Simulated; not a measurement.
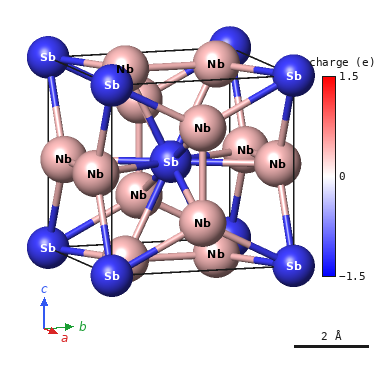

An orthographic ball-and-stick view of the structure, slightly off an axis. The frame is the simulation cell; atoms at its boundary are shown with their periodic copies. The atoms of this Nb₃Sb cell are coloured by their Bader charge.

Theory: DFT, PAW plane waves, r2SCAN. Numerical settings: a 500 eV plane-wave basis, a 7×7×7 sampling of the Brillouin zone, Gaussian smearing of 0.17 eV, no spin polarisation.

### Who donates electrons here and who accepts them?

Most positive: Nb; most negative: Sb. Charges: about Nb +0.4 e; Sb -1.1 e.

Where the cell comes from: a generated cell, made by putting these elements into a known structure type (the compound may or may not exist in this form). No relaxation was applied. It was run through an electronic-structure code as a DFT input.

The run behind this (8 atoms in its input) needed 74 s (wall time) on one thread (processor not recorded). The program was a development build.
